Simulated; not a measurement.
# PtS₂: molecular dynamics (part 1 of 2)

The run: molecular dynamics of PtS₂ (R3m, 3 atoms in the cell). Method and program: DFT, PBEsol, plane waves, PAW, no spin polarisation.

The structure was built on a prototype by a generator. The geometry comes from this level: r2scan-rvv10. It belongs to a series of runs on one base structure; here: NVT, Langevin thermostat at 600 K.

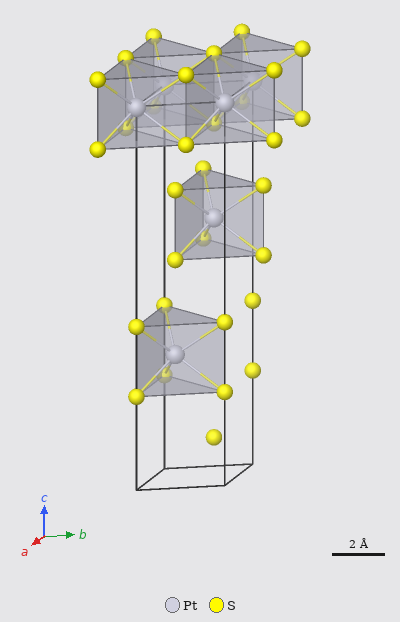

*The structure as given in the input (polyhedral view of the cell 3 times as large as that of the calculation, set on its symmetry axes, seen slightly off an axis; polyhedra are completed across the faces of the cell). An atom can appear more than once, as a periodic image.*

Summary:

- outcome: finished
- mean temperature over the second half: 614 K
- trajectory: 20 steps, 20 fs
- ensemble: nvt_langevin
- temperature in the input: 600 K
- time step: 1.0 fs
- space group of the start (tolerance 0.01 Å): R3m (160)
- electrons treated: 30
- potential energy (free energy of the electrons) (last step): −14153.2774 eV
- Fermi energy (last step): 11.606 eV
- largest force (length of the vector) (last step): 0.284 eV/Å
- hardware: 4 threads of Arm Neoverse V1, 112 GiB of memory available, shared host
- wall time: 13 s (CPU time 48 s)
- peak memory: 0.38 GiB

Spin–orbit coupling is left out, which matters for Pt. The k-point mesh may be coarse for a cell of this size, so the results may not be converged. So short a trajectory is not equilibrated. The logged temperature at the start can lie below the typed one, since it is counted over all degrees of freedom.

The input:
```yaml
crystal:
  lattice:
    - [1.7391392326, 1.0040925041, 5.0958703778]
    - [-1.7391392326, 1.0040925041, 5.0958703778]
    - [0.0, -2.0081850081, 5.0958703778]
  atoms:
    - { symbol: Pt, position: [-0.002625646, -0.002625646, -0.002625646] }
    - { symbol: S, position: [0.4255983386, 0.4255983386, 0.4255983386] }
    - { symbol: S, position: [0.243693974, 0.243693974, 0.243693974] }
kpoints:
  mp_grid: { grid: [4, 4, 4] }
hamiltonian:
  xc: pbesol
scf:
  occupations: { method: fermi_dirac, width: 0.052 }
md:
  ensemble: nvt_langevin
  temperature: 600
  timestep: 1.0
  n_steps: 20
  initial_velocities: maxwell_boltzmann
  seed: 680
```

Command:
```bash
dft run input.yaml --threads 4 --pin off --max-ram 3686MiB --backend cpu --events-out ev --progress --plain --runs-dir out
```

What the program printed:
```
Warning: md: disabling space-group detection — thermal motion breaks the input geometry's symmetry, so no spatial operation reduces the k-mesh or symmetrises the density; time reversal is kept, so that k and −k are solved as one point where they differ and the mesh holds both, and exact exchange and, on two spinor components, a DFT+U term hold to it where the run has them: on two components no moment then forms, and a state that bears one, which a typed moment (crystal.atoms[].spin; refused beside efield: under a hybrid functional) reaches, can lie lower, under hf by electronvolts; crystal.symmetry.detect: false (a key that needs symmetry detection or time reversal refuses this as the deck is read) with time_reversal: false beside it drops time reversal too
basis.fft_grid_basis auto: the FFT boxes are laid along the combinations [[1, 0, -1], [0, 1, -1], [0, 0, 1]] of the cell's own vectors, 3.478, 3.478 and 5.477 Å long. The dense box has 24×24×40 points. Along the cell's own vectors, as sized, it would have 40×40×40, 2.78 times as many. Of the 6 symmetry operations that the crystal satisfies within crystal.symmetry.tolerance (time reversal apart; of a slab, those that keep its plane) the dense box along the cell's own vectors carries 6, and the one as laid loses 4 of those. basis.fft_grid_basis: typed keeps the cell's own vectors: state it where this run's energies or levels are differenced outside the engine with another run's, or held beside a run that keeps those vectors.
Engine: dft, aarch64-unknown-linux-gnu
Pseudopotentials: kind: paw
Pseudopotential: Pt, paw, valence charge 18, recommended cutoff 420 eV (normal), Pt.paw
Pseudopotential: S, paw, valence charge 6, recommended cutoff 420 eV (normal), S.paw
Functional definition: PBEsol
  exchange = pbesol_x
  correlation = pbesol_c
Crystal: 3 atoms, lattice volume = 53.392 Å³
Basis set: ecut = 420 eV, 1025 PW (Γ), FFT grids on a1−a3, a2−a3, a3, exchange–correlation on 48×48×80 points (8 copies of the dense FFT grid, shifted against one another)
Bands: 19, of which v1, the nominal top of the filled ones, is band 15 counted from 1 (14 counted from 0)
Symmetry: 1 space group operations
k-points: 36 of 64 (time reversal used)
Non-local potential: Pt, projectors of the file, l = 0: 3, l = 1: 2, l = 2: 2, l = 3: 1
Non-local potential: S, projectors of the file, l = 0: 2, l = 1: 2, l = 2: 2
PAW form: soft (Blöchl's): semilocal exchange-correlation on the pseudo side does not see the compensation charge
PAW frozen core: Pt, regenerated for the run's functional, and the local potential with it (the file was generated under x = pbe(κ = 0.804, μ = 0.2195149727645171), c = pbe(β = 0.06672455060314922))
PAW frozen core: S, regenerated for the run's functional, and the local potential with it (the file was generated under x = pbe(κ = 0.804, μ = 0.2195149727645171), c = pbe(β = 0.06672455060314922))
PAW one-centre angular grid: Pt, 590 points (default); XC on 64 Gauss nodes
PAW one-centre angular grid: S, 110 points (default); XC on 64 Gauss nodes
Initial density: superposition of atomic densities (neutral atoms: chi_scale 0, normalization atom), corrected by the library's trained network
Initial wavefunctions: pseudopotential atomic-orbital guess
Functional: x = pbesol(κ = 0.804, μ = 0.12345679012345678), c = pbesol(β = 0.046)
SCF iter   1: F=—  HF=-14153.324365 eV  |F-HF|=—  |Δ(HF+E_count)|=         —  Δρ=9.96e-3  dr2=7.10e-2  ethr=1.77e-3  ⟨swp⟩=5.2  Hψ=3375  notcnv=0
preconditioner: auto → none  [insulator: Δε(μ)=0.145 eV  Ē_g=8.965 eV  σ=0.052 eV  W_gap=0.51  n_scr=16 (ndim 8)  ℏωp=23.8 eV  f_vac=0.007  D(μ)=1.05/eV (n_scr^D=2)  ε∞_Penn≈8.1]
SCF iter   2: F=—  HF=-14153.311507 eV  |F-HF|=—  |Δ(HF+E_count)|=   1.29e-2  Δρ=4.04e-3  dr2=1.08e-2  ethr=2.37e-4  ⟨swp⟩=2.0  Hψ=1097  notcnv=0
SCF iter   3: F=—  HF=-14153.309949 eV  |F-HF|=—  |Δ(HF+E_count)|=   1.56e-3  Δρ=7.10e-4  dr2=4.03e-4  ethr=3.61e-5  ⟨swp⟩=2.6  Hψ=1051  notcnv=0
SCF iter   4: F=—  HF=-14153.309873 eV  |F-HF|=—  |Δ(HF+E_count)|=   7.53e-5  Δρ=3.20e-4  dr2=4.27e-5  ethr=1.34e-6  ⟨swp⟩=2.0  Hψ=1008  notcnv=0
SCF iter   5: F=—  HF=-14153.309867 eV  |F-HF|=—  |Δ(HF+E_count)|=   6.58e-6  Δρ=6.79e-5  dr2=1.93e-6  ethr=1.42e-7  ⟨swp⟩=2.4  Hψ=1049  notcnv=0
SCF iter   6: F=—  HF=-14153.309861 eV  |F-HF|=—  |Δ(HF+E_count)|=   5.85e-6  Δρ=1.25e-5  dr2=4.96e-8  ethr=6.42e-9  ⟨swp⟩=2.3  Hψ=995  notcnv=0
SCF iter   7: F=—  HF=-14153.309861 eV  |F-HF|=—  |Δ(HF+E_count)|=   2.17e-8  Δρ=3.28e-6  dr2=3.04e-9  ethr=1.00e-11  ⟨swp⟩=5.0  Hψ=2737  notcnv=0
SCF iter   8: F=-14153.309861 eV  HF=-14153.309861 eV  |F-HF|=7.28e-12  |Δ(HF+E_count)|=   1.80e-9  Δρ=5.33e-7  dr2=8.79e-11  ethr=1.00e-11  ⟨swp⟩=4.0  Hψ=2253  notcnv=0
SCF 1 converged in 8 iterations: F = -14153.309861 eV  dr2 = 8.79e-11
  greatest PAW one-centre occupation: 1.000 electrons in one spin orbital (limit 2), on the Pt atom at site 0 (counted from 0), in its partial waves of l = 0
md step     0: t =     0.00 fs  T =   400.0 K  F+E_penalty+E_count = -14153.30986106 eV  E_kin = 0.155112 eV  (8 SCF iters)
Initial density: handed on by an earlier stage of this run
Initial wavefunctions: those handed on with the density
iter 1 solved again at ethr=2.22e-7 eV; its pass at ethr=3.10e-3 eV (dr2=6.65e-5 eV) is discarded
SCF iter   1: F=—  HF=-14153.310009 eV  |F-HF|=—  |Δ(HF+E_count)|=         —  Δρ=4.77e-4  dr2=5.05e-5  ethr=2.22e-7  ⟨swp⟩=3.6  Hψ=4092  notcnv=0
preconditioner: auto → Kerker (q_TF=auto, 2.478 Å⁻¹)  [metal: Δε(μ)=0.134 eV  Ē_g=8.947 eV  σ=0.052 eV  W_gap=0.46  n_scr=16 (ndim 8)  ℏωp=23.8 eV  f_vac=0.003  D(μ)=1.08/eV (n_scr^D=2)]
SCF iter   2: F=—  HF=-14153.309995 eV  |F-HF|=—  |Δ(HF+E_count)|=   1.39e-5  Δρ=2.51e-4  dr2=1.53e-5  ethr=1.68e-7  ⟨swp⟩=1.0  Hψ=684  notcnv=0
SCF iter   3: F=—  HF=-14153.309990 eV  |F-HF|=—  |Δ(HF+E_count)|=   4.58e-6  Δρ=2.73e-5  dr2=3.07e-7  ethr=5.10e-8  ⟨swp⟩=2.0  Hψ=1080  notcnv=0
SCF iter   4: F=—  HF=-14153.309992 eV  |F-HF|=—  |Δ(HF+E_count)|=   1.92e-6  Δρ=5.79e-6  dr2=1.97e-8  ethr=1.02e-9  ⟨swp⟩=2.0  Hψ=1195  notcnv=0
iter 5 did not close the SCF: its close was put off for the readings that it lacked (scf_convergence_deferred on its scf_iter line)
SCF iter   5: F=-14153.309992 eV  HF=-14153.309992 eV  |F-HF|=1.80e-10  |Δ(HF+E_count)|=   2.87e-9  Δρ=2.05e-6  dr2=2.12e-9  ethr=6.58e-11  ⟨swp⟩=2.0  Hψ=1075  notcnv=0
SCF iter   6: F=-14153.309992 eV  HF=-14153.309992 eV  |F-HF|=2.00e-11  |Δ(HF+E_count)|=  4.98e-10  Δρ=3.78e-7  dr2=1.04e-10  ethr=7.08e-12  ⟨swp⟩=2.1  Hψ=2437  notcnv=0
SCF 2 converged in 6 iterations: F = -14153.309992 eV  dr2 = 1.04e-10
md step     1: t =     1.00 fs  T =   309.1 K  F+E_penalty+E_count = -14153.30999216 eV  E_kin = 0.119870 eV  (6 SCF iters)
[... from here on the SCF iterations and repeated set-up lines of each step are left out, up to the last step ...]
SCF 3 converged in 6 iterations: F = -14153.309988 eV  dr2 = 1.60e-10
md step     2: t =     2.00 fs  T =   261.1 K  F+E_penalty+E_count = -14153.30998775 eV  E_kin = 0.101253 eV  (6 SCF iters)
SCF 4 converged in 6 iterations: F = -14153.309855 eV  dr2 = 1.79e-10
md step     3: t =     3.00 fs  T =   304.6 K  F+E_penalty+E_count = -14153.30985466 eV  E_kin = 0.118107 eV  (6 SCF iters)
SCF 5 converged in 6 iterations: F = -14153.309572 eV  dr2 = 1.51e-10
md step     4: t =     4.00 fs  T =   329.7 K  F+E_penalty+E_count = -14153.30957173 eV  E_kin = 0.127870 eV  (6 SCF iters)
SCF 6 converged in 5 iterations: F = -14153.309120 eV  dr2 = 1.56e-10
md step     5: t =     5.00 fs  T =   327.0 K  F+E_penalty+E_count = -14153.30912022 eV  E_kin = 0.126807 eV  (5 SCF iters)
SCF 7 converged in 4 iterations: F = -14153.308519 eV  dr2 = 3.42e-10
md step     6: t =     6.00 fs  T =   364.1 K  F+E_penalty+E_count = -14153.30851935 eV  E_kin = 0.141204 eV  (4 SCF iters)
SCF 8 converged in 3 iterations: F = -14153.307766 eV  dr2 = 2.12e-9
md step     7: t =     7.00 fs  T =   388.4 K  F+E_penalty+E_count = -14153.30776577 eV  E_kin = 0.150609 eV  (3 SCF iters)
SCF 9 converged in 3 iterations: F = -14153.306845 eV  dr2 = 1.57e-9
md step     8: t =     8.00 fs  T =   401.3 K  F+E_penalty+E_count = -14153.30684477 eV  E_kin = 0.155635 eV  (3 SCF iters)
SCF 10 converged in 4 iterations: F = -14153.305737 eV  dr2 = 2.21e-9
md step     9: t =     9.00 fs  T =   527.5 K  F+E_penalty+E_count = -14153.30573699 eV  E_kin = 0.204555 eV  (4 SCF iters)
SCF 11 converged in 6 iterations: F = -14153.304425 eV  dr2 = 3.60e-10
md step    10: t =    10.00 fs  T =   532.7 K  F+E_penalty+E_count = -14153.30442509 eV  E_kin = 0.206569 eV  (6 SCF iters)
SCF 12 converged in 4 iterations: F = -14153.302917 eV  dr2 = 2.72e-10
md step    11: t =    11.00 fs  T =   581.7 K  F+E_penalty+E_count = -14153.30291718 eV  E_kin = 0.225558 eV  (4 SCF iters)
SCF 13 converged in 3 iterations: F = -14153.301218 eV  dr2 = 6.89e-10
md step    12: t =    12.00 fs  T =   541.7 K  F+E_penalty+E_count = -14153.30121807 eV  E_kin = 0.210053 eV  (3 SCF iters)
SCF 14 converged in 4 iterations: F = -14153.299319 eV  dr2 = 1.82e-9
md step    13: t =    13.00 fs  T =   518.3 K  F+E_penalty+E_count = -14153.29931905 eV  E_kin = 0.201001 eV  (4 SCF iters)
SCF 15 converged in 4 iterations: F = -14153.297144 eV  dr2 = 6.58e-10
md step    14: t =    14.00 fs  T =   587.2 K  F+E_penalty+E_count = -14153.29714367 eV  E_kin = 0.227711 eV  (4 SCF iters)
SCF 16 converged in 4 iterations: F = -14153.294655 eV  dr2 = 3.41e-10
md step    15: t =    15.00 fs  T =   629.9 K  F+E_penalty+E_count = -14153.29465475 eV  E_kin = 0.244271 eV  (4 SCF iters)
SCF 17 converged in 4 iterations: F = -14153.291796 eV  dr2 = 2.61e-10
md step    16: t =    16.00 fs  T =   670.5 K  F+E_penalty+E_count = -14153.29179607 eV  E_kin = 0.259992 eV  (4 SCF iters)
SCF 18 converged in 3 iterations: F = -14153.288504 eV  dr2 = 2.27e-9
md step    17: t =    17.00 fs  T =   697.7 K  F+E_penalty+E_count = -14153.28850355 eV  E_kin = 0.270571 eV  (3 SCF iters)
SCF 19 converged in 4 iterations: F = -14153.284911 eV  dr2 = 4.17e-10
md step    18: t =    18.00 fs  T =   674.2 K  F+E_penalty+E_count = -14153.28491108 eV  E_kin = 0.261457 eV  (4 SCF iters)
SCF 20 converged in 4 iterations: F = -14153.281141 eV  dr2 = 4.46e-10
md step    19: t =    19.00 fs  T =   679.0 K  F+E_penalty+E_count = -14153.28114108 eV  E_kin = 0.263288 eV  (4 SCF iters)
iter 1 solved again at ethr=1.02e-6 eV; its pass at ethr=3.10e-3 eV (dr2=3.06e-4 eV) is discarded
SCF iter   1: F=—  HF=-14153.277413 eV  |F-HF|=—  |Δ(HF+E_count)|=         —  Δρ=8.48e-4  dr2=1.83e-4  ethr=1.02e-6  ⟨swp⟩=2.1  Hψ=3799  notcnv=0
preconditioner: auto → Kerker (q_TF=auto, 2.478 Å⁻¹)  [metal: Δε(μ)=0.049 eV  Ē_g=8.926 eV  σ=0.052 eV  W_gap=0.23  n_scr=16 (ndim 8)  ℏωp=23.8 eV  f_vac=0.002  D(μ)=1.00/eV (n_scr^D=2)]
SCF iter   2: F=—  HF=-14153.277389 eV  |F-HF|=—  |Δ(HF+E_count)|=   2.39e-5  Δρ=4.42e-4  dr2=5.96e-5  ethr=6.10e-7  ⟨swp⟩=1.0  Hψ=684  notcnv=0
SCF iter   3: F=—  HF=-14153.277374 eV  |F-HF|=—  |Δ(HF+E_count)|=   1.46e-5  Δρ=4.13e-5  dr2=2.09e-6  ethr=1.99e-7  ⟨swp⟩=1.0  Hψ=684  notcnv=0
SCF iter   4: F=—  HF=-14153.277372 eV  |F-HF|=—  |Δ(HF+E_count)|=   1.67e-6  Δρ=1.28e-5  dr2=2.03e-7  ethr=6.97e-9  ⟨swp⟩=2.1  Hψ=1006  notcnv=0
SCF iter   5: F=—  HF=-14153.277372 eV  |F-HF|=—  |Δ(HF+E_count)|=   2.67e-8  Δρ=3.80e-6  dr2=1.34e-8  ethr=6.78e-10  ⟨swp⟩=2.1  Hψ=1031  notcnv=0
SCF iter   6: F=-14153.277372 eV  HF=-14153.277372 eV  |F-HF|=1.15e-10  |Δ(HF+E_count)|=  2.02e-10  Δρ=1.19e-6  dr2=1.27e-9  ethr=1.00e-11  ⟨swp⟩=4.0  Hψ=2309  notcnv=0
SCF 21 converged in 6 iterations: F = -14153.277372 eV  dr2 = 1.27e-9
md step    20: t =    20.00 fs  T =   636.2 K  F+E_penalty+E_count = -14153.27737241 eV  E_kin = 0.246712 eV  (6 SCF iters)
```

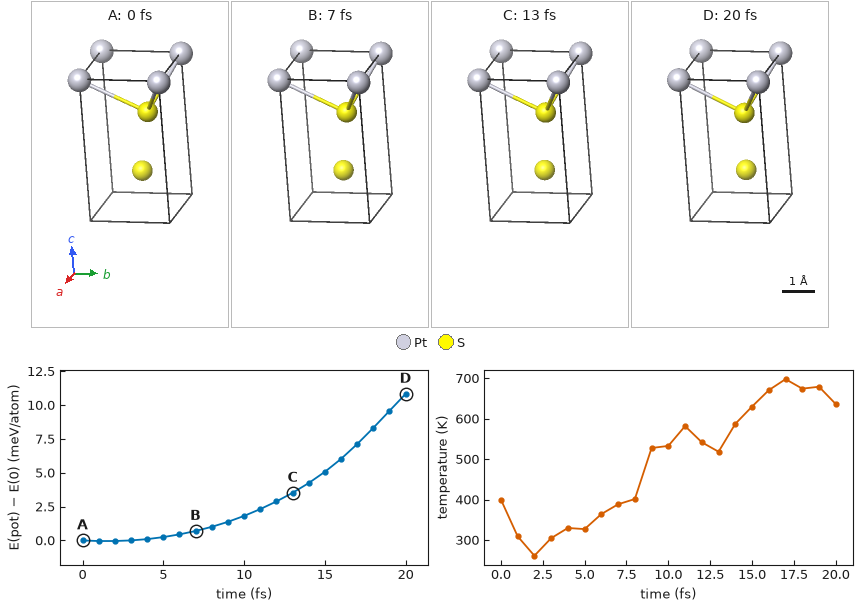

*Frames of the molecular dynamics (ball-and-stick, reduced simulation cell, seen slightly off an axis) above the curves, on which the letters mark them.*

The trajectory kept here has 21 frames over 20 fs. The temperature starts at 400 K, ranges from 261 to 698 K and averages 614 K over the second half. The potential energy ends 10.8 meV/atom above its first value. With the common drift removed, the root-mean-square displacement is 0.10 Å.
